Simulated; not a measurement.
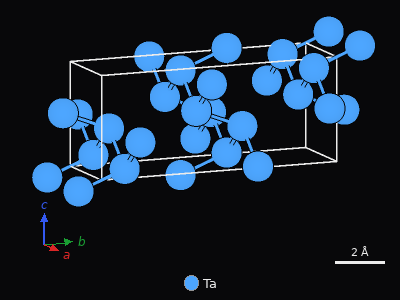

Starting structure of crystalline Ta (built on the black phosphorus_64 type) (coarse preliminary run). The picture is a ball-and-stick view of the conventional cell (2 times the calculation's cell), seen slightly off an axis. Lengths and directions refer to the drawn axes.

Case: black phosphorus type (Cmce, No. 64).

All numbers below come from DFT PBEsol, scalar-relativistic, plane waves, PAW.

Input file:
```yaml
crystal:
  lattice:
    - [1.6638321332, -5.278017341, 0.0]
    - [1.6638321332, 5.278017341, 0.0]
    - [0.0, 0.0, 4.4033744674]
  atoms:
    - { symbol: Ta, position: [0.098, 0.902, 0.91] }
    - { symbol: Ta, position: [0.598, 0.402, 0.59] }
    - { symbol: Ta, position: [0.902, 0.098, 0.09] }
    - { symbol: Ta, position: [0.402, 0.598, 0.41] }
basis:
  ecutwfc: 420
kpoints:
  mp_grid: { grid: [6, 6, 4] }
hamiltonian:
  xc: pbesol
scf:
  occupations: { method: gaussian, width: 0.1 }
  lower_state_search: "off"
output:
  forces: true
  stress: true
  eigenvalues: true
relax:
  adjacent_minimum: "off"
  f_tol: 0.04
  max_steps: 70
  cell: { stress_tol: 0.4 }
```

**Predict the outcome.**

The largest moves relative to the cell, 0.57 Å, are those of Ta1, Ta2, Ta3 and Ta4. Ta1 goes along [0 −1 2]. Cell: a 3.328 → 3.111 Å (−6.5 %), b 10.556 → 10.046 Å (−4.8 %), c 4.403 → 4.713 Å (+7.0 %). Volume −4.8 %. Some distances before and after: Ta1–Ta3 3.701 → 2.780 Å, Ta1–Ta2 2.180 → 2.824 Å, Ta1–Ta2 (another image) 3.426 → 2.824 Å, Ta1–Ta4 3.892 → 3.296 Å. New near contacts form: Ta1–Ta2 (3.43 → 2.82 Å), Ta1–Ta3 (3.70 → 2.78 Å), Ta2–Ta4 (3.70 → 2.78 Å), Ta3–Ta4 (3.43 → 2.82 Å). Bond angles that change, for instance: Ta2–Ta1–Ta2 99.5° → 66.9°, Ta2–Ta1–Ta3 103.4° → 90.0°. The space group (tolerance 0.01 Å) goes from Cmce (No. 64) to Fmmm (No. 69). Over 7 accepted moves (8 points after the start) the energy falls by 3645 meV per atom. The largest force component goes from 9.1 to 0.0097 eV/Å. The pressure goes from 56.10 to −0.01 GPa. The SCF was repeated once at an unchanged geometry on a basis and grid sized afresh for the cell, which shifted the energy by 0.1 meV per atom at most. The run took about 23 core-seconds on a shared host.

History of the run:

```tsv
step	E − E(0), meV/atom	largest force component, eV/Å	pressure, GPa	volume, Å³/atom	note
0	0.00	9.0546	56.10	19.335	
1	-2084.55	6.3296	11.99	20.406	
2	-3214.90	2.5670	-5.72	19.796	
3	-3576.55	0.9272	3.30	18.418	
4	-3636.92	0.3140	1.39	18.338	
5	-3642.79	0.1790	-1.02	18.492	
6	-3644.69	0.0173	0.29	18.388	
7	-3644.76	0.0093	0.01	18.413	
8	-3644.87	0.0097	-0.01	18.413	same geometry, new basis
```

The structure at the end:

```xyz
4
Lattice="1.5556 -5.0231 0.0000 1.5556 5.0231 0.0000 0.0000 0.0000 4.7129" Properties=species:S:1:pos:R:3 pbc="T T T"
Ta    1.5556    3.6638    0.0000
Ta    1.5556   -1.3593    2.3565
Ta    1.5556   -3.6638    4.7129
Ta    1.5556    1.3593    2.3565
```

The end point in the same view:

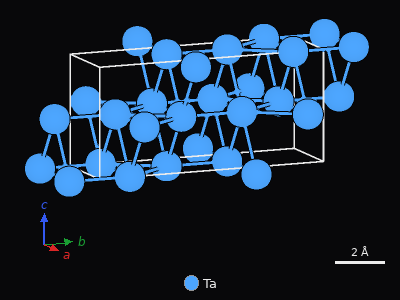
